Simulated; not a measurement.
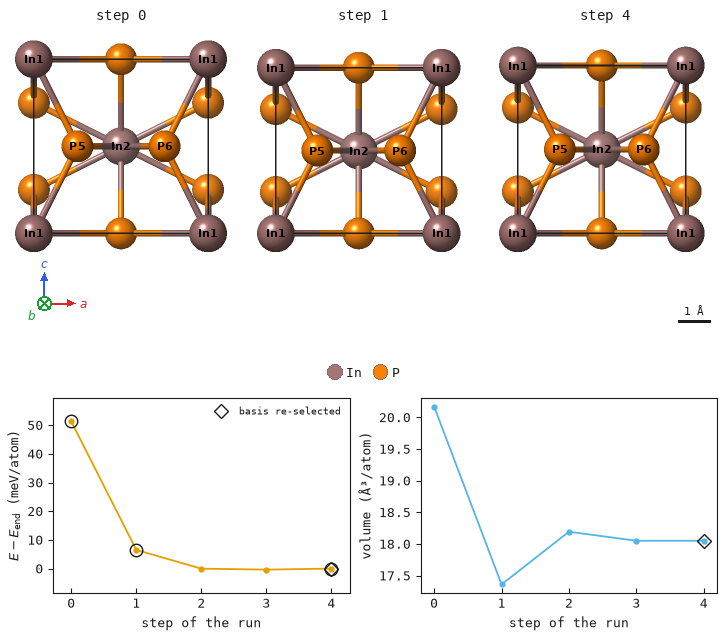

Frames of a relaxation of a crystal of InP3 (built on the A15_223 type) (coarse preliminary run), marked on the history of the run. The picture is a ball-and-stick view of the cell of the calculation, seen along the b axis.

Case: A15 type (Pm-3n, No. 223).

All numbers below come from DFT PBE, scalar-relativistic, plane waves, PAW. Settings: plane-wave cutoff 420 eV; k-point mesh 4 × 4 × 4; occupations gaussian; smearing width 0.1 eV; no spin polarisation; cell and atoms relaxed; force threshold 0.04 eV/Å; at most 70 steps.

Describe the path.

Answer. The atoms keep their places relative to the cell (all moves are under 0.005 Å). The volume changes by −10.5 %, with a = b = c 5.444 → 5.246 Å (−3.6 %). Some distances before and after: In–P 3.043 → 2.933 Å. The space group stays Pm-3n (No. 223). Over 3 accepted moves (4 points after the start) the energy falls by 51.3 meV per atom. All forces vanish by symmetry, so only the cell relaxes. The pressure goes from −6.95 to −0.04 GPa. The SCF was repeated once at an unchanged geometry on a basis and grid sized afresh for the cell, which shifted the energy by 0.4 meV per atom at most. Energy changes below include the shifts from bases selected anew. From step 0 to 1: volume −13.9 %, energy −44.8 meV per atom. From step 1 to 4: volume +4.0 %, energy −6.5 meV per atom.

Timing: the PBE cell relaxation behind this (8 atoms in its input) took 12 s of wall time on one thread of Intel Xeon 6975P-C (Granite Rapids), with a peak memory of 0.44 GiB. Launch command: `dft run input.yaml --threads 1 --pin off --max-ram 2560MiB --backend cpu --events-out ev --progress --plain --runs-dir out`. The host was shared, and the program was a development build.
